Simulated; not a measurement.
Geometry relaxation, with input and output: Ti

The run: geometry relaxation of Ti (Pm-3m, 1 atom in the cell). Method and program: DFT, LDA, PAW with the program's default frozen-core files, scalar-relativistic, no spin polarisation.

The structure was built on a prototype by a generator; it need not be a known phase. Its volume is 0.95 times that of the source entry. It belongs to a series of runs on one base structure; here: sc relaxed under pressure, PAW files. Figures and captions count atoms from 1; the log counts them from 0 in places.

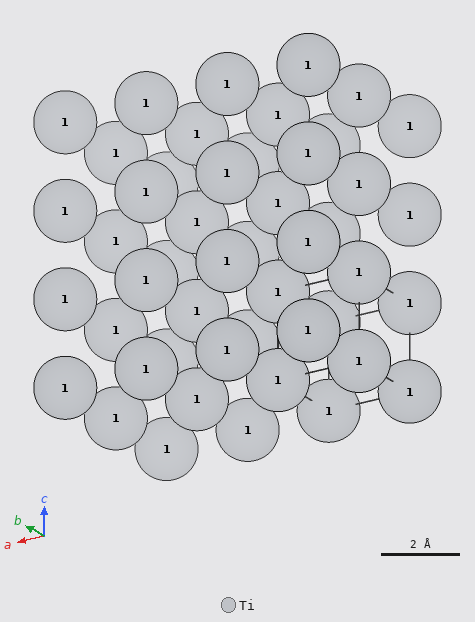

The structure as given in the input (spheres-only view of the cell of the calculation, repeated 3 × 2 × 3, seen at an oblique angle; atoms are numbered from 1 in the order of the input). An atom can appear more than once, as a periodic image.

**The input**
```yaml
crystal:
  lattice:
    - [2.4778332949, 0.0, 0.0]
    - [0.0, 2.4778332949, 0.0]
    - [0.0, 0.0, 2.4778332949]
  atoms:
    - { symbol: Ti, position: [0.0, 0.0, 0.0] }
kpoints:
  mp_grid: { grid: [15, 15, 15] }
scf:
  occupations: { method: fermi_dirac, width: 0.05 }
hamiltonian:
  xc: lda
  pseudopotentials: { kind: paw }
output:
  forces: true
  stress: true
  eigenvalues: true
  write_density: true
  write_potential: true
  elf: true
  volumetric_format: npy
relax:
  f_tol: 0.005
  max_steps: 40
  cell: { p_target: 17.0, stress_tol: 0.03 }
```

Launched with:
```bash
dft run input.yaml --threads 1 --pin off --max-ram 3584MiB --backend cpu --events-out ev --progress --plain --runs-dir out
```

**The program's output**
```
Engine: dft, aarch64-unknown-linux-gnu
Pseudopotentials: kind: paw
Pseudopotential: Ti, paw, valence charge 12, recommended cutoff 420 eV (normal), Ti.paw
Functional definition: SPW92
  exchange = slater_x
  correlation = pw_c
Crystal: 1 atoms, lattice volume = 15.213 Å³
Basis set: ecut = 420 eV, 305 PW (Γ)
Bands: 10, of which v1, the nominal top of the filled ones, is band 6 counted from 1 (5 counted from 0)
Symmetry: 48 space group operations
Space group: Pm-3m (ITA 221), of the structure as read, at distance tolerance 2.5e-5 Å
k-points: 120 of 3375
Non-local potential: Ti, projectors of the file, l = 0: 3, l = 1: 2, l = 2: 3, l = 3: 1
PAW form: soft (Blöchl's): semilocal exchange-correlation on the pseudo side does not see the compensation charge
PAW frozen core: Ti, regenerated for the run's functional, and the local potential with it (the file was generated under x = pbe(κ = 0.804, μ = 0.2195149727645171), c = pbe(β = 0.06672455060314922))
PAW one-centre angular grid: Ti, 590 points (default); XC on 64 Gauss nodes
Initial density: superposition of atomic densities (neutral atoms: chi_scale 0, normalization atom), corrected by the library's trained network
Initial wavefunctions: pseudopotential atomic-orbital guess
Functional: x = slater, c = lda
SCF iter   1: F=—  HF=-2449.490351 eV  |F-HF|=—  |Δ(HF+E_count)|=         —  Δρ=1.30e-2  dr2=2.91e-2  ethr=1.77e-3  ⟨swp⟩=4.8  Hψ=6650  notcnv=0
preconditioner: auto → none  [metal: Δε(μ)=0.009 eV  Ē_g=4.765 eV  σ=0.050 eV  W_gap=0.05  n_scr=6 (ndim 8)  ℏωp=19.0 eV  f_vac=0.000  D(μ)=1.88/eV (n_scr^D=26)  sad-step TF]
SCF iter   2: F=—  HF=-2449.483637 eV  |F-HF|=—  |Δ(HF+E_count)|=   6.71e-3  Δρ=7.62e-3  dr2=9.21e-3  ethr=2.43e-4  ⟨swp⟩=2.0  Hψ=2580  notcnv=0
SCF iter   3: F=—  HF=-2449.480768 eV  |F-HF|=—  |Δ(HF+E_count)|=   2.87e-3  Δρ=1.65e-3  dr2=4.32e-4  ethr=7.68e-5  ⟨swp⟩=2.3  Hψ=1715  notcnv=0
SCF iter   4: F=—  HF=-2449.480620 eV  |F-HF|=—  |Δ(HF+E_count)|=   1.48e-4  Δρ=4.14e-4  dr2=1.89e-5  ethr=3.60e-6  ⟨swp⟩=2.5  Hψ=1934  notcnv=0
SCF iter   5: F=—  HF=-2449.480623 eV  |F-HF|=—  |Δ(HF+E_count)|=   2.92e-6  Δρ=5.65e-5  dr2=3.71e-7  ethr=1.58e-7  ⟨swp⟩=2.6  Hψ=1689  notcnv=0
SCF iter   6: F=-2449.480623 eV  HF=-2449.480623 eV  |F-HF|=1.82e-12  |Δ(HF+E_count)|=   1.37e-8  Δρ=3.08e-6  dr2=8.13e-10  ethr=8.33e-10  ⟨swp⟩=8.0  Hψ=7447  notcnv=0
SCF 1 converged in 6 iterations: F = -2449.480623 eV  dr2 = 8.13e-10
  greatest PAW one-centre occupation: 0.999 electrons in one spin orbital (limit 2), on the Ti atom at site 0 (counted from 0), in its partial waves of l = 0
relax step   1: F+E_penalty+E_count = -2449.48062262 eV  Δ(F+E_penalty+E_count) = +0.000e0 eV  max|allowed force component| = 0.000e0 eV/Å  Δτ_max = 0.0000 Å  P = +9.194 GPa  Ω = 15.213 Å³  (6 SCF iters, dr2 threshold 1.00e-7 eV, accepted)
Crystal: 1 atoms, lattice volume = 14.492 Å³
Basis set: ecut = 420 eV, 257 PW (Γ)
Initial density: handed on by an earlier stage of this run
Initial wavefunctions: those handed on with the density
iter 1 solved again at ethr=1.44e-6 eV; its pass at ethr=3.10e-3 eV (dr2=1.73e-4 eV) is discarded
SCF iter   1: F=—  HF=-2449.425127 eV  |F-HF|=—  |Δ(HF+E_count)|=         —  Δρ=1.52e-3  dr2=1.83e-4  ethr=1.44e-6  ⟨swp⟩=2.0  Hψ=8443  notcnv=0
preconditioner: auto → none  [metal: Δε(μ)=0.006 eV  Ē_g=5.050 eV  σ=0.050 eV  W_gap=0.03  n_scr=6 (ndim 8)  ℏωp=19.5 eV  f_vac=0.000  D(μ)=1.76/eV (n_scr^D=26)]
SCF iter   2: F=—  HF=-2449.425286 eV  |F-HF|=—  |Δ(HF+E_count)|=   1.59e-4  Δρ=6.56e-4  dr2=2.16e-5  ethr=1.44e-6  ⟨swp⟩=2.0  Hψ=1427  notcnv=0
SCF iter   3: F=—  HF=-2449.425351 eV  |F-HF|=—  |Δ(HF+E_count)|=   6.47e-5  Δρ=3.33e-4  dr2=1.39e-5  ethr=1.80e-7  ⟨swp⟩=2.0  Hψ=1943  notcnv=0
SCF iter   4: F=-2449.425349 eV  HF=-2449.425349 eV  |F-HF|=1.38e-8  |Δ(HF+E_count)|=   1.91e-6  Δρ=2.23e-5  dr2=3.91e-8  ethr=8.33e-10  ⟨swp⟩=6.6  Hψ=8123  notcnv=0
SCF 2 converged in 4 iterations: F = -2449.425349 eV  dr2 = 3.91e-8
relax step   2: F+E_penalty+E_count = -2449.42534892 eV  Δ(F+E_penalty+E_count) = +5.527e-2 eV  max|allowed force component| = 0.000e0 eV/Å  Δτ_max = 0.0000 Å  P = +15.704 GPa  Ω = 14.492 Å³  energy of the carried Pulay correction = +2.231e-4 eV  (4 SCF iters, dr2 threshold 1.00e-7 eV, accepted)
Crystal: 1 atoms, lattice volume = 14.357 Å³
iter 1 solved again at ethr=1.02e-7 eV; its pass at ethr=3.10e-3 eV (dr2=1.22e-5 eV) is discarded
SCF iter   1: F=—  HF=-2449.411526 eV  |F-HF|=—  |Δ(HF+E_count)|=         —  Δρ=3.29e-4  dr2=9.01e-6  ethr=1.02e-7  ⟨swp⟩=2.0  Hψ=8301  notcnv=0
preconditioner: auto → none  [metal: Δε(μ)=0.008 eV  Ē_g=5.099 eV  σ=0.050 eV  W_gap=0.04  n_scr=6 (ndim 8)  ℏωp=19.6 eV  f_vac=0.000  D(μ)=1.72/eV (n_scr^D=26)]
SCF iter   2: F=—  HF=-2449.411533 eV  |F-HF|=—  |Δ(HF+E_count)|=   6.77e-6  Δρ=1.34e-4  dr2=8.74e-7  ethr=7.51e-8  ⟨swp⟩=2.0  Hψ=1433  notcnv=0
SCF iter   3: F=—  HF=-2449.411536 eV  |F-HF|=—  |Δ(HF+E_count)|=   2.79e-6  Δρ=7.26e-5  dr2=6.30e-7  ethr=8.33e-10  ⟨swp⟩=8.8  Hψ=8141  notcnv=0
SCF iter   4: F=-2449.411536 eV  HF=-2449.411536 eV  |F-HF|=6.00e-10  |Δ(HF+E_count)|=   3.84e-8  Δρ=4.75e-6  dr2=1.78e-9  ethr=8.33e-10  ⟨swp⟩=5.0  Hψ=6164  notcnv=0
SCF 3 converged in 4 iterations: F = -2449.411536 eV  dr2 = 1.78e-9
relax step   3: F+E_penalty+E_count = -2449.41153551 eV  Δ(F+E_penalty+E_count) = +1.381e-2 eV  max|allowed force component| = 0.000e0 eV/Å  Δτ_max = 0.0000 Å  P = +17.091 GPa  Ω = 14.357 Å³  energy of the carried Pulay correction = +2.663e-4 eV  (4 SCF iters, dr2 threshold 1.00e-7 eV, accepted)
Crystal: 1 atoms, lattice volume = 14.366 Å³
iter 1 solved again at ethr=5.40e-10 eV; its pass at ethr=3.10e-3 eV (dr2=6.48e-8 eV) is discarded
SCF iter   1: F=—  HF=-2449.412467 eV  |F-HF|=—  |Δ(HF+E_count)|=         —  Δρ=2.42e-5  dr2=4.99e-8  ethr=5.40e-10  ⟨swp⟩=2.0  Hψ=7945  notcnv=0
preconditioner: auto → none  [metal: Δε(μ)=0.009 eV  Ē_g=5.097 eV  σ=0.050 eV  W_gap=0.05  n_scr=6 (ndim 8)  ℏωp=19.6 eV  f_vac=0.000  D(μ)=1.72/eV (n_scr^D=26)]
SCF iter   2: F=-2449.412467 eV  HF=-2449.412467 eV  |F-HF|=7.32e-9  |Δ(HF+E_count)|=   1.75e-8  Δρ=1.07e-5  dr2=6.82e-9  ethr=1.72e-10  ⟨swp⟩=4.8  Hψ=5490  notcnv=0
SCF 4 converged in 2 iterations: F = -2449.412467 eV  dr2 = 6.82e-9
relax step   4: F+E_penalty+E_count = -2449.41246738 eV  Δ(F+E_penalty+E_count) = -9.319e-4 eV  max|allowed force component| = 0.000e0 eV/Å  Δτ_max = 0.0000 Å  P = +16.998 GPa  Ω = 14.366 Å³  energy of the carried Pulay correction = +2.634e-4 eV  (2 SCF iters, dr2 threshold 2.06e-8 eV, accepted)
Initial wavefunctions: pseudopotential atomic-orbital guess (no wavefunctions were taken with the density)
iter 1 solved again at ethr=1.22e-9 eV; its pass at ethr=3.10e-3 eV (dr2=1.46e-7 eV) is discarded
SCF iter   1: F=—  HF=-2449.412272 eV  |F-HF|=—  |Δ(HF+E_count)|=         —  Δρ=5.72e-5  dr2=5.66e-8  ethr=1.22e-9  ⟨swp⟩=3.1  Hψ=10137  notcnv=0
preconditioner: auto → none  [metal: Δε(μ)=0.009 eV  Ē_g=5.096 eV  σ=0.050 eV  W_gap=0.05  n_scr=6 (ndim 8)  ℏωp=19.6 eV  f_vac=0.000  D(μ)=1.72/eV (n_scr^D=26)]
SCF iter   2: F=—  HF=-2449.412272 eV  |F-HF|=—  |Δ(HF+E_count)|=   2.21e-8  Δρ=3.12e-5  dr2=2.90e-8  ethr=4.71e-10  ⟨swp⟩=3.0  Hψ=1947  notcnv=0
SCF iter   3: F=—  HF=-2449.412272 eV  |F-HF|=—  |Δ(HF+E_count)|=   1.76e-8  Δρ=1.07e-5  dr2=1.53e-8  ethr=2.42e-10  ⟨swp⟩=2.4  Hψ=1690  notcnv=0
SCF iter   4: F=—  HF=-2449.412272 eV  |F-HF|=—  |Δ(HF+E_count)|=   5.99e-9  Δρ=7.57e-7  dr2=2.35e-11  ethr=1.28e-10  ⟨swp⟩=2.7  Hψ=1940  notcnv=0
SCF iter   5: F=-2449.412272 eV  HF=-2449.412272 eV  |F-HF|=9.09e-13  |Δ(HF+E_count)|=  6.37e-12  Δρ=5.72e-8  dr2=1.03e-13  ethr=1.00e-12  ⟨swp⟩=4.9  Hψ=4137  notcnv=0
SCF 5 converged in 5 iterations: F = -2449.412272 eV  dr2 = 1.03e-13
relax step   5: F+E_penalty+E_count = -2449.41227199 eV  Δ(F+E_penalty+E_count) = +1.954e-4 eV  max|allowed force component| = 0.000e0 eV/Å  Δτ_max = 0.0000 Å  P = +16.978 GPa  Ω = 14.366 Å³  stress off target by 2.25e-2 GPa  SCF on the basis re-selected at this cell (its energy is not comparable with the rows above)  (5 SCF iters)
```

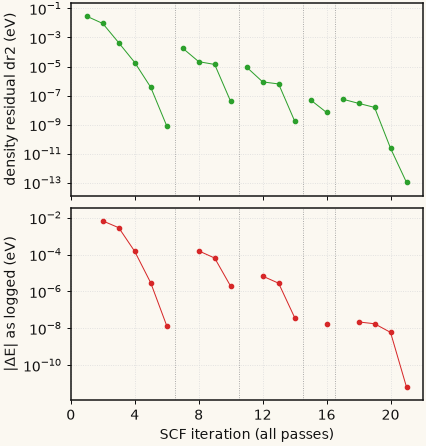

Convergence of the self-consistent field: density residual dr2 and size of the energy change against the SCF iteration. The dotted lines part the SCF passes of the relaxation: geometry steps, rejected trials and re-solves on a re-selected basis. The 5 passes take 2 to 6 iterations each, 21 in all.

```
basis re-selected at this cell: Δ(F+E_penalty+E_count) = +1.954e-4 eV, ΔP = -0.021 GPa vs the last step (what re-selecting the basis moved, of the pressure what is left beyond the Pulay correction that the steps carried, after the strain that the cell walked since its last selection, with what the two solves' SCF thresholds leave and, on support functions, any second-order correction that the steps lacked; it is no measure of the basis error at this ecutwfc). This SCF's stress stands 2.25e-2 GPa from its target on what of the cell is left free (relax.cell.stress_tol is 3.00e-2 GPa) and its largest allowed force component is 0.00e0 eV/Å (relax.f_tol is 5.00e-3 eV/Å): within both
SCF converged after 5 iterations
Free energy (F): -2449.412272 eV
Harris-Foulkes:  -2449.412272 eV  (|F-HF|=9.09e-13)
Internal energy: -2449.398423 eV  (E = F + TS)
E sigma→0 (E₀):  -2449.405347 eV
Entropy (-TS):   -0.013849 eV (-13.849 meV/atom)
Fermi energy:    16.073044 eV
--- Per-component energies (eV) ---
  E_band       = -117.049241
  E_kinetic    = 280.373816
  E_local      = -757.818423  (includes V_loc(G=0)·N_el)
  E_nonlocal   = 15.440554
  E_hartree    = 322.424187
  E_xc         = -98.347526
  E_vxc        = -123.872200  (∫ρ·V_xc dr)
  E_paw        = -1001.714081  (= ΣΔE_a)
  E_vpaw       = -176.021455  (= ΣTr[D̂ρ^β])
  E_aug_tail   = 0.000095  (compensation charges beyond the density's cutoff)
  E_ewald      = -1210.082995
  E_core_change = 0.325950  (= ΣΔE_core)
  E_smearing   = -0.013849  (= −TS)
  E_closure    = 0.000000  (closes the sum)
  Σ components = -2449.412272   (vs F -2449.412272, Δ=0.00e0)
--- Forces (eV/Å), atoms counted from 1 ---
  atom   1  Ti     0.00000000     0.00000000     0.00000000
  max |Σ_I F_I| component: 4.52e-32 eV/Å
--- Stress (GPa, compression-positive) ---
       16.977513       0.000000       0.000000
        0.000000      16.977513       0.000000
        0.000000       0.000000      16.977513
  P = ⅓ Tr σ = 16.9775 GPa (169.775 kbar)
--- Band table (eV; the first three rows and the last of 120) ---
  k-point 0: bands = ["-39.7352", "-15.3124", "-15.3124", "-15.3124", "10.0751", "14.1702", "14.1702", "21.1640", "21.1640", "21.1640"]
  k-point 1: bands = ["-39.7221", "-15.3953", "-15.3053", "-15.3053", "10.2194", "14.2081", "14.3004", "21.0215", "21.0215", "21.1744"]
  k-point 2: bands = ["-39.6847", "-15.6263", "-15.2853", "-15.2853", "10.6295", "14.3169", "14.6747", "20.6381", "20.6381", "21.2041"]
  k-point 119: bands = ["-38.8570", "-16.5166", "-16.5134", "-16.5134", "14.1218", "14.2160", "14.2160", "22.7758", "22.7758", "25.7508"]
--- Relaxed structure (4 steps of the walk, 4 accepted, 1 SCFs on fresh bases) ---
  F+E_penalty+E_count = -2449.41227199 eV   max|allowed force component| = 0.000e0 eV/Å   (the final SCF, on the basis selected at the relaxed cell)
  cell:  # Å, volume = 14.3655 Å³
    - [2.4309387176821287, 4.49383653690355e-34, 3.209883240645393e-34]
    - [7.0617431294198645e-34, 2.4309387176821287, -6.419766481290786e-35]
    - [3.209883240645393e-34, -6.419766481290786e-35, 2.4309387176821287]
  atoms:
    - { symbol: Ti, position: [0.0, 0.0, 0.0] }
```

**File rho_z.tsv**
```
# z_ang	rho[e/angstrom^3]
# format = dft-planar-average/11
# lattice	2.430938718	0.000000000	0.000000000
# lattice	0.000000000	2.430938718	-0.000000000
# lattice	0.000000000	-0.000000000	2.430938718
# sites	1
# site	22	0.000000000	0.000000000	0.000000000
0.000000	1.932242e0
0.135052	1.824320e0
0.270104	1.527291e0
0.405156	1.124584e0
0.540209	7.371965e-1
0.675261	4.589860e-1
0.810313	3.087891e-1
0.945365	2.448075e-1
1.080417	2.195978e-1
1.215469	2.125945e-1
1.350522	2.195978e-1
1.485574	2.448075e-1
1.620626	3.087891e-1
1.755678	4.589860e-1
1.890730	7.371965e-1
2.025782	1.124584e0
2.160834	1.527291e0
2.295887	1.824320e0
```

**File v_z.tsv**
```
# z_ang	v_es[eV]	v_tot[eV]
# format = dft-planar-average/11
# xc	lda
# density_cutoff_ev	1680
# datasets	Ti=:simpson_from_first_knot:soft:shift=-1856575
# lattice	2.430938718	0.000000000	0.000000000
# lattice	0.000000000	2.430938718	-0.000000000
# lattice	0.000000000	-0.000000000	2.430938718
# sites	1
# site	22	0.000000000	0.000000000	0.000000000
0.000000	-3.254006e-2	-1.466205e1
0.135052	3.426619e-1	-1.412312e1
0.270104	1.480037e0	-1.250940e1
0.405156	3.387651e0	-9.865271e0
0.540209	5.989743e0	-6.369472e0
0.675261	9.016045e0	-2.441857e0
0.810313	1.199906e1	1.295245e0
0.945365	1.432144e1	4.131849e0
1.080417	1.556301e1	5.646941e0
1.215469	1.590950e1	6.075288e0
1.350522	1.556301e1	5.646941e0
1.485574	1.432144e1	4.131849e0
1.620626	1.199906e1	1.295245e0
1.755678	9.016045e0	-2.441857e0
1.890730	5.989743e0	-6.369472e0
2.025782	3.387651e0	-9.865271e0
2.160834	1.480037e0	-1.250940e1
2.295887	3.426619e-1	-1.412312e1
```

**Trajectory as extended XYZ (Å, eV, eV/Å), 5 frames, from step=1 to step=5**
```
1
Lattice="2.4778 0.0000 0.0000 0.0000 2.4778 0.0000 0.0000 0.0000 2.4778" Properties=species:S:1:pos:R:3:forces:R:3 step=1 energy=-2449.48062 pressure_GPa=9.19
Ti    0.0000    0.0000    0.0000    0.0000   0.0000   0.0000
1
Lattice="2.4381 0.0000 0.0000 0.0000 2.4381 0.0000 0.0000 0.0000 2.4381" Properties=species:S:1:pos:R:3:forces:R:3 step=2 energy=-2449.42535 pressure_GPa=15.70
Ti    0.0000    0.0000    0.0000    0.0000   0.0000   0.0000
1
Lattice="2.4304 0.0000 0.0000 0.0000 2.4304 0.0000 0.0000 0.0000 2.4304" Properties=species:S:1:pos:R:3:forces:R:3 step=3 energy=-2449.41154 pressure_GPa=17.09
Ti    0.0000    0.0000    0.0000    0.0000   0.0000   0.0000
1
Lattice="2.4309 0.0000 0.0000 0.0000 2.4309 0.0000 0.0000 0.0000 2.4309" Properties=species:S:1:pos:R:3:forces:R:3 step=4 energy=-2449.41247 pressure_GPa=17.00
Ti    0.0000    0.0000    0.0000    0.0000   0.0000   0.0000
1
Lattice="2.4309 0.0000 0.0000 0.0000 2.4309 0.0000 0.0000 0.0000 2.4309" Properties=species:S:1:pos:R:3:forces:R:3 step=5 energy=-2449.41227 pressure_GPa=16.98
Ti    0.0000    0.0000    0.0000    0.0000   0.0000   0.0000
```

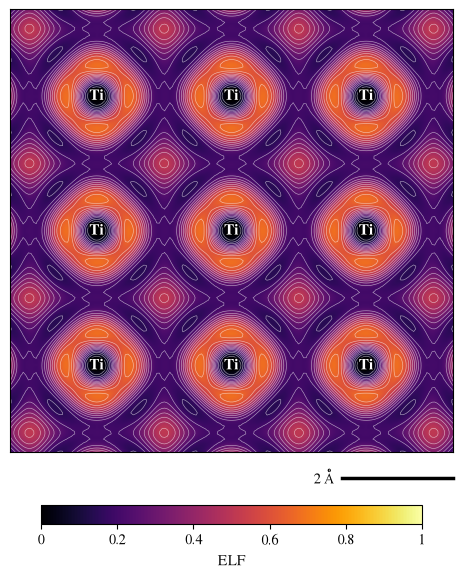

ELF on the (001) plane of the conventional cell. Ti–Ti (2.43 Å): the ELF is about 0.20 at the midpoint; no localised pair between them. The strong features right at Ti lie inside the PAW spheres (semicore, d or f shells) and say nothing about bonding. The fields are those of the smooth PAW valence density.

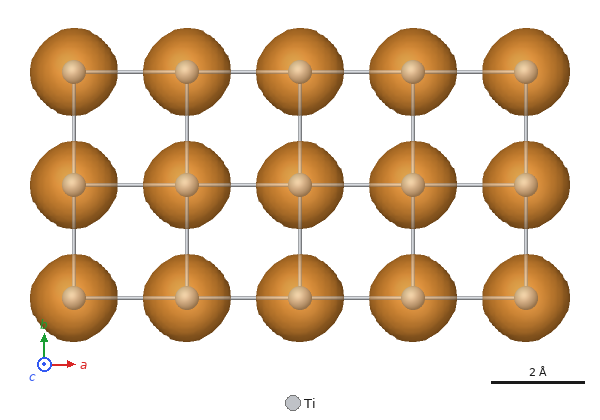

Isosurface of the valence pseudo-density at 0.6 e/Å³ (orange), seen along the c axis. Sticks mark near contacts. The outline is the cell set on symmetry axes. At this value the density breaks into separate islands; it holds about 75 % of the electrons treated as valence (semicore included). It is pinched off along the Ti–Ti (2.43 Å) contacts. On the grid the lowest density along these lines, outside the cores, is 0.37 e/Å³ (Ti–Ti, 2.43 Å).

**Results in brief**

```tsv
quantity	value
outcome	converged
space group (tolerance 0.01 Å)	Pm-3m (221)
electrons treated	12
free energy	−2449.4123 eV
Fermi energy	16.073 eV
pressure	16.98 GPa
final volume	14.37 Å³
largest force (length of the vector) at the end	under 0.001 eV/Å
final cell	a = 2.431 Å, b = 2.431 Å, c = 2.431 Å, α = 90.00°, β = 90.00°, γ = 90.00°
hardware	1 thread of Arm Neoverse V2, 112 GiB of memory available, shared host
wall time	6.6 s
peak memory	0.29 GiB
```

**Remarks**

The cell was relaxed to the target pressure of the input; what is minimised is then the enthalpy E + pV.
